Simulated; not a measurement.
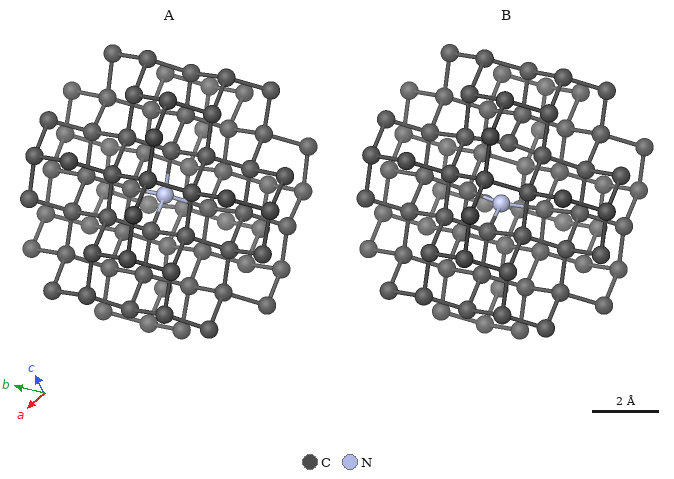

Two geometries of a defect cell of composition C127N (cell charge −1), drawn at one scale. One is the start of a relaxation, the other its converged end. Style: ball-and-stick. Shown: the atoms within 5.0 Å of the atom that moves most (axes of the cell of the calculation (origin shifted)), from a free direction.

Method: DFT, PBEsol, PAW, plane waves. Settings: plane-wave cutoff 420 eV; k-point mesh 1 × 1 × 1; mesh shifted by (0.25, 0.25, 0.25); no spin polarisation; atoms relaxed in a fixed cell; force threshold 0.03 eV/Å; at most 80 steps.

**Which geometry has the lower energy?**

Structure B is the relaxed one. Over 8 geometry steps the energy falls by 5.054 eV per cell of the calculation. Largest force component: 2.8 eV/Å at the start, 0.018 eV/Å at the end. The largest move is that of the N atom, 0.32 Å roughly along [3 −1 −1]. Largest moves by element: N 0.32 Å, C 0.29 Å. The lattice vectors keep their values. Near-neighbour distances that change, for instance: C–N 1.541 → 2.142 Å, C–C 1.556 → 1.451 Å, C–N 1.540 → 1.438 Å, C–N 1.512 → 1.438 Å. Near contacts open, among them: C–N (1.54 → 2.14 Å). Bond angles that change, for instance: C–C–C 110.9° → 102.1°, C–C–N 110.9° → 102.1°, C–N–C 108.8° → 117.2°.

Limits of the set-up: the cell is charged, on a uniform background, and energies carry no finite-size correction.

The PBEsol relaxation behind this (128 atoms in its input) took 9.2 s of wall time on one NVIDIA GB200 GPU, with 8 threads of Arm Neoverse V2. The command was `dft run in.yaml --threads 8 --pin off --max-ram 118750MiB --runs-dir r --events-out ev --progress --plain --backend cuda --devices 0, --max-vram 170GiB`. The host was shared with other jobs. The program was a development build.
